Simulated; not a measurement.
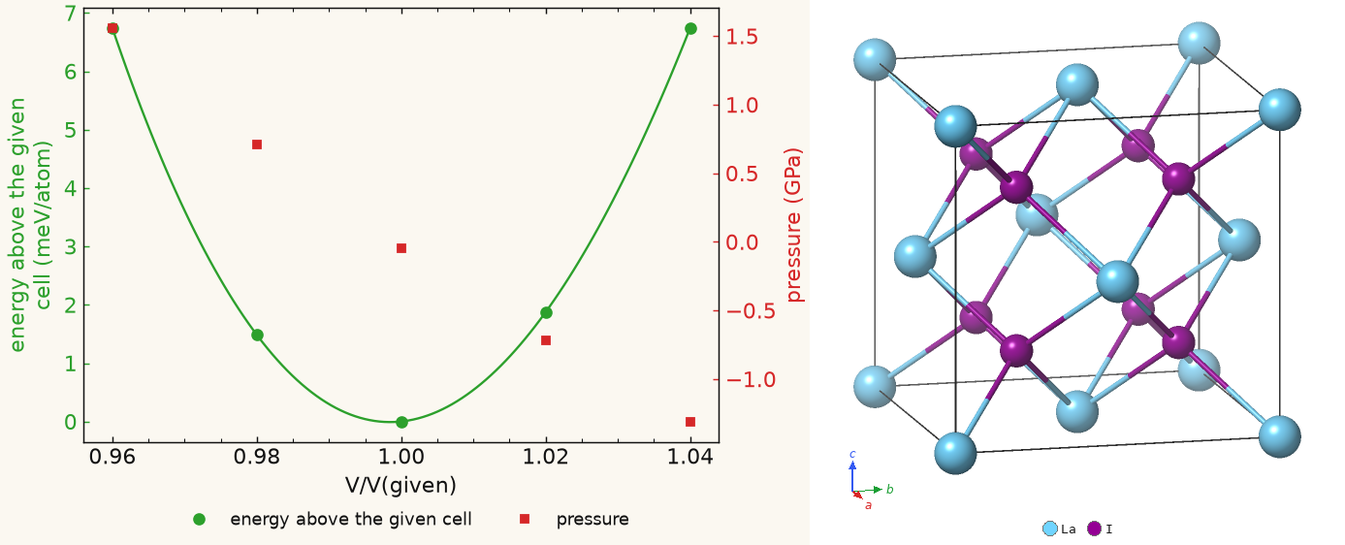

The picture above shows the energy above the given cell and pressure against V/V(given) for LaI₂, space group Fm-3m (No. 225) (cell built by us, not taken from a database). The conventional cell is drawn beside the plot.

Cell as given: a = 5.434 Å, b = 5.434 Å, c = 5.434 Å, α = 60.00°, β = 60.00°, γ = 60.00°; 3 atoms.

Computed with an electronic-structure code: plane-wave density functional theory, PAW datasets, Gaussian smearing 0.05 eV: equation of state, the given cell scaled in volume with shape and atoms relaxed at each volume (as far as symmetry leaves them free); third-order Birch-Murnaghan fit. Level: PBEsol, no spin polarisation.

PAW set soft_2; wave cutoff 420 eV; k mesh 8×8×8.

V(given) is 37.82 Å³/atom.

**How stiff is the solid, and where is its volume at rest?**

A third-order Birch–Murnaghan fit gives V0 = 37.77 Å³/atom, B0 = 35.8 GPa and B′ = 4.8.

**What does the pressure do across the range?**

It falls from 1.560 GPa at V/V(given) 0.96 to −1.313 GPa at 1.04, and changes sign near 1.00.

**Is there a gap?**

No, the levels on the k mesh show a metal at every point.

Run times: 5 of the runs behind this (PBEsol single point; inputs of 3 atoms) took 3.3 to 12 s of wall time each (median 3.6 s), on 4 threads (processor not recorded). Launch command: `dft run input.yaml --threads 4 --pin off --max-ram 4096MiB --backend cpu --events-out ev --progress --plain --runs-dir out`. The program was a development build.
